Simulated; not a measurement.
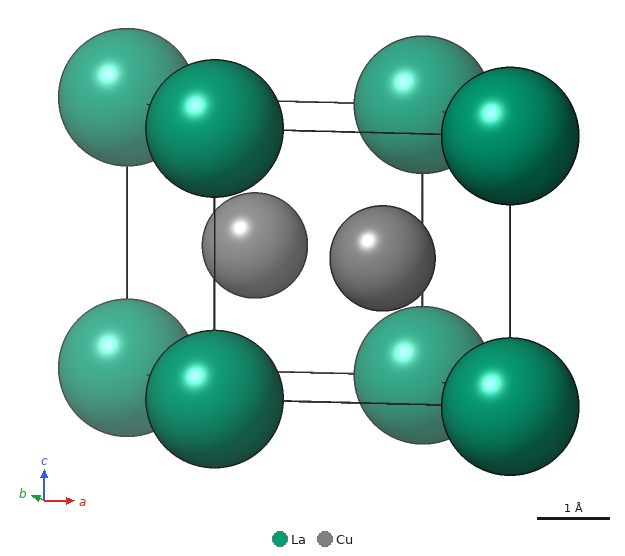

Crystal structure, spheres-only style, seen slightly off an axis. Thin lines show the conventional unit cell, with boundary atoms drawn in all their periodic places.

Q: Read off the composition.

A: LaCu2. The cell holds 1 La, 2 Cu, counting shared atoms by their share.

Q: Which Bravais lattice does it have?

A: Primitive hexagonal.

Q: What is the Hermann-Mauguin symbol of the space group?

A: P6/mmm (No. 191), with La on 1a and Cu on 2d.

Q: Structure type?

A: AlB₂ type.

The starting point was a structure type known for this compound. The picture shows the end point of a geometry optimisation with DFT PBEsol, scalar-relativistic, plane waves, PAW.

The PBEsol cell relaxation behind this took 17 s of wall time on 4 threads of Intel Xeon Platinum 8259CL (Skylake/Cascade Lake). Shared host; development build.
